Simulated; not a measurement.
**Single-point calculation, with input and output: GaAs**

System: GaAs (2 atoms in the cell).
Method: DFT, r2SCAN, plane waves, PAW, no spin polarisation.

The structure was built on a prototype by a generator. The geometry comes from this level: r2SCAN. It belongs to a series of runs on one base structure; here: basis.xc_grid = 1.

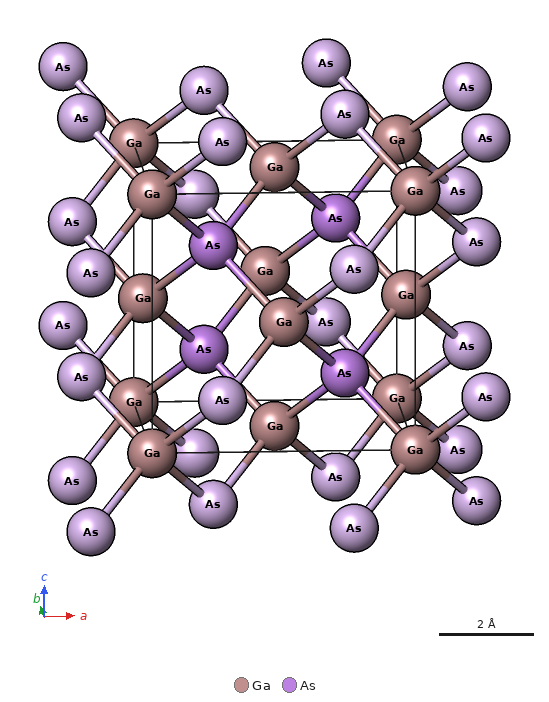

Fig. 1: The structure (ball-and-stick view of the cell 4 times as large as that of the calculation, set on its symmetry axes, seen at an oblique angle; neighbours outside the cell are drawn fainter). Near neighbours in the crystal (not all of them lie inside the picture): Ga has 4 As at 2.45 Å; As has 4 Ga at 2.45 Å.

**Key numbers**

| quantity | value |
| --- | --- |
| outcome | converged |
| space group (tolerance 0.01 Å) | F-43m (216) |
| electrons treated | 28 |
| free energy | −8655.7373 eV |
| Fermi energy | 7.854 eV |
| gap on the k-point mesh | 0.96 eV |
| pressure | 0.01 GPa |
| largest force (length of the vector) | under 0.001 eV/Å |
| hardware | 4 threads of Arm Neoverse N1, 98 GiB of memory available, shared host |
| wall time | 1.8 s (CPU time 5.4 s) |
| peak memory | 0.38 GiB |

**Remarks**

Settings noted for this run: basis.xc_grid = 1.

**The input**
```yaml
crystal:
  lattice:
    - [0.0, 2.8330850947, 2.8330850947]
    - [2.8330850947, 0.0, 2.8330850947]
    - [2.8330850947, 2.8330850947, 0.0]
  atoms:
    - { symbol: Ga, position: [0.0, 0.0, 0.0] }
    - { symbol: As, position: [0.25, 0.25, 0.25] }
kpoints:
  mp_grid: { grid: [6, 6, 6] }
hamiltonian:
  xc: r2scan
scf:
  occupations: { method: fixed }
  n_extra_bands: 4
output:
  forces: true
  stress: true
  eigenvalues: true
basis:
  xc_grid: 1
```

Command:
```bash
dft run input.yaml --threads 4 --pin off --max-ram 3686MiB --backend cpu --events-out ev --progress --plain --runs-dir out
```

**Log**
```
scf.n_extra_bands = 4 over 14 filled bands (N_el = 28.0): the run solves 18 bands
Engine: dft, aarch64-unknown-linux-gnu
Pseudopotentials: kind: paw
Pseudopotential: Ga, paw, valence charge 13, recommended cutoff 500 eV (meta_gga), Ga.paw
Pseudopotential: As, paw, valence charge 15, recommended cutoff 500 eV (meta_gga), As.paw
Functional definition: r2SCAN
  parameter k0 = 0.174
  parameter k1 = 0.065
  parameter a1 = 4.9479
  exchange = r2scan_x(k0 = k0, k1 = k1, a1 = a1)
  correlation = r2scan_c
Crystal: 2 atoms, lattice volume = 45.479 Å³
Basis set: ecut = 500 eV, 1139 PW (Γ)
Bands: 18, of which v1, the nominal top of the filled ones, is band 14 counted from 1 (13 counted from 0)
Symmetry: 24 space group operations
Space group: F-43m (ITA 216), of the structure as read, at distance tolerance 3.6e-5 Å
k-points: 16 of 216 (time reversal used)
Non-local potential: Ga, projectors of the file, l = 0: 2, l = 1: 2, l = 2: 3, l = 3: 1
Non-local potential: As, projectors of the file, l = 0: 2, l = 1: 2, l = 2: 3, l = 3: 1
PAW form: soft (Blöchl's): semilocal exchange-correlation on the pseudo side does not see the compensation charge
PAW frozen core: Ga, regenerated for the run's functional (the file was generated under x = pbe(κ = 0.804, μ = 0.2195149727645171), c = pbe(β = 0.06672455060314922))
PAW frozen core: As, regenerated for the run's functional (the file was generated under x = pbe(κ = 0.804, μ = 0.2195149727645171), c = pbe(β = 0.06672455060314922))
PAW one-centre angular grid: Ga, 590 points (default); XC on 160 Gauss nodes
PAW one-centre angular grid: As, 590 points (default); XC on 160 Gauss nodes
Initial density: superposition of atomic densities (neutral atoms: chi_scale 0, normalization atom), corrected by the library's trained network
Initial wavefunctions: pseudopotential atomic-orbital guess
Functional: x = r2scan, c = r2scan; τ floored in thin density (d = 2e-4 eV/Å³)
SCF iter   1: F=—  HF=-8655.727687 eV  |F-HF|=—  |Δ(HF+E_count)|=         —  Δρ=8.15e-3  dr2=1.11e-2  dr2_τ=4.42e-3  ethr=1.77e-3  ⟨swp⟩=4.5  Hψ=1204  notcnv=0  defer=24
preconditioner: auto → none  [insulator: Δε(μ)=0.897 eV  Ē_g=16.306 eV  n_scr=14 (ndim 8)  ℏωp=23.4 eV  f_vac=0.094  ε∞_Penn≈3.1]
SCF iter   2: F=—  HF=-8655.737434 eV  |F-HF|=—  |Δ(HF+E_count)|=   9.75e-3  Δρ=1.75e-3  dr2=1.45e-3  dr2_τ=3.60e-5  ethr=3.96e-5  ⟨swp⟩=2.7  Hψ=696  notcnv=0  defer=28
SCF iter   3: F=—  HF=-8655.737105 eV  |F-HF|=—  |Δ(HF+E_count)|=   3.29e-4  Δρ=1.59e-3  dr2=4.13e-4  dr2_τ=3.83e-6  ethr=5.17e-6  ⟨swp⟩=2.0  Hψ=469  notcnv=0  defer=27
SCF iter   4: F=—  HF=-8655.737305 eV  |F-HF|=—  |Δ(HF+E_count)|=   2.00e-4  Δρ=3.20e-4  dr2=3.10e-5  dr2_τ=5.44e-7  ethr=1.48e-6  ⟨swp⟩=2.2  Hψ=512  notcnv=0  defer=27
SCF iter   5: F=—  HF=-8655.737295 eV  |F-HF|=—  |Δ(HF+E_count)|=   1.08e-5  Δρ=5.00e-5  dr2=1.26e-6  dr2_τ=1.10e-8  ethr=1.11e-7  ⟨swp⟩=2.0  Hψ=512  notcnv=0  defer=6
SCF iter   6: F=—  HF=-8655.737294 eV  |F-HF|=—  |Δ(HF+E_count)|=   3.96e-7  Δρ=1.80e-5  dr2=2.07e-7  dr2_τ=2.98e-9  ethr=4.50e-9  ⟨swp⟩=2.0  Hψ=512  notcnv=0  defer=2
SCF iter   7: F=-8655.737294 eV  HF=-8655.737294 eV  |F-HF|=1.03e-8  |Δ(HF+E_count)|=   4.03e-8  Δρ=4.74e-6  dr2=1.54e-8  dr2_τ=5.02e-11  ethr=3.57e-10  ⟨swp⟩=6.0  Hψ=1221  notcnv=0
SCF 1 converged in 7 iterations: F = -8655.737294 eV  dr2 = 1.54e-8
  greatest PAW one-centre occupation: 0.999 electrons in one spin orbital (limit 2), on the As atom at site 1 (counted from 0), in its partial waves of l = 2
```

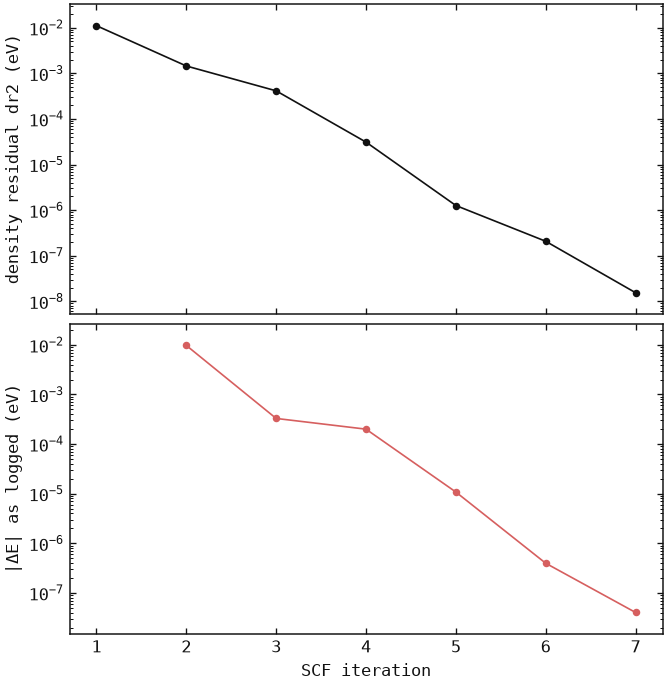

Fig. 2: Convergence of the self-consistent field: density residual dr2 and size of the energy change against the SCF iteration. The residual falls at every step.

```
SCF converged after 7 iterations
Free energy (F): -8655.737294 eV
Harris-Foulkes:  -8655.737294 eV  (|F-HF|=1.03e-8)
Internal energy: -8655.737294 eV  (E = F + TS)
E sigma→0 (E₀):  -8655.737294 eV
Fermi energy:    7.853962 eV
--- Per-component energies (eV) ---
  E_band       = -333.080610
  E_kinetic    = 218.481581
  E_local      = -3929.085363  (includes V_loc(G=0)·N_el)
  E_nonlocal   = -242.812069
  E_hartree    = 1981.251497
  E_xc         = -136.526543
  E_vxc        = -143.794806  (∫ρ·V_xc dr)
  E_paw        = -3852.147488  (= ΣΔE_a)
  E_vpaw       = -205.876890  (= ΣTr[D̂ρ^β])
  E_aug_tail   = -0.000044  (compensation charges beyond the density's cutoff)
  E_vtau       = 7.504429  (kinetic-family band-sum trace: ∫τ·v_τ [+ j·A + Jᵃ·Aᵃ] dr)
  E_ewald      = -2692.788387
  E_core_change = -2.110478  (= ΣΔE_core)
  E_smearing   = -0.000000  (= −TS)
  E_closure    = -0.000000  (closes the sum)
  Σ components = -8655.737294   (vs F -8655.737294, Δ=0.00e0)
--- Forces (eV/Å), atoms counted from 1 ---
  atom   1  Ga     0.00000000    -0.00000000    -0.00000000
  atom   2  As    -0.00000000     0.00000000     0.00000000
  max |Σ_I F_I| component: 2.23e-16 eV/Å
--- Stress (GPa, compression-positive) ---
        0.008373      -0.000000      -0.000000
       -0.000000       0.008373       0.000000
       -0.000000       0.000000       0.008373
  P = ⅓ Tr σ = 0.0084 GPa (0.084 kbar)
--- Band table (eV; the first three rows and the last of 16) ---
  k-point 0: bands = ["-27.9182", "-27.9182", "-27.9182", "-27.9059", "-27.9059", "-7.3749", "-7.3749", "-7.3749", "-7.2875", "-7.2875", "-5.3051", "7.8540", "7.8540", "7.8540", "8.8155", "11.8982", "11.8982", "11.8982"]
  k-point 1: bands = ["-27.9182", "-27.9180", "-27.9180", "-27.9058", "-27.9058", "-7.3998", "-7.3686", "-7.3686", "-7.2877", "-7.2877", "-4.9706", "5.1653", "7.4660", "7.4660", "9.8490", "12.4633", "12.4633", "12.9395"]
  k-point 2: bands = ["-27.9180", "-27.9175", "-27.9175", "-27.9057", "-27.9057", "-7.4424", "-7.3580", "-7.3580", "-7.2860", "-7.2860", "-4.1107", "2.3865", "6.9022", "6.9022", "9.4253", "12.9035", "12.9035", "15.6188"]
  k-point 15: bands = ["-27.9184", "-27.9169", "-27.9162", "-27.9062", "-27.9050", "-7.4854", "-7.3359", "-7.3268", "-7.3031", "-7.2804", "-2.6624", "1.0380", "4.4349", "4.5897", "11.4684", "11.6469", "15.4756", "15.7685"]
```

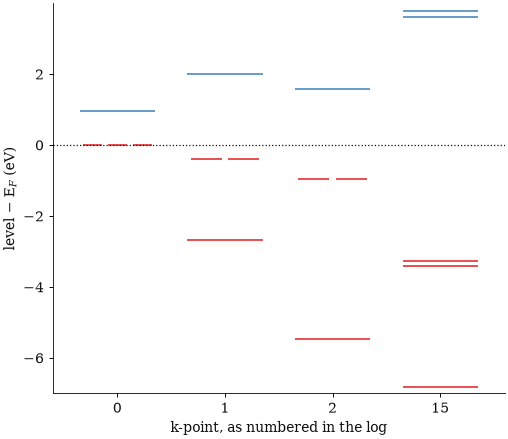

Fig. 3: Kohn–Sham levels near the Fermi level (dotted) at the few k-points that the log prints; levels within 0.02 eV of each other stand side by side. Among these points the highest filled and lowest empty levels are 0.96 eV apart, which is the gap on the mesh.
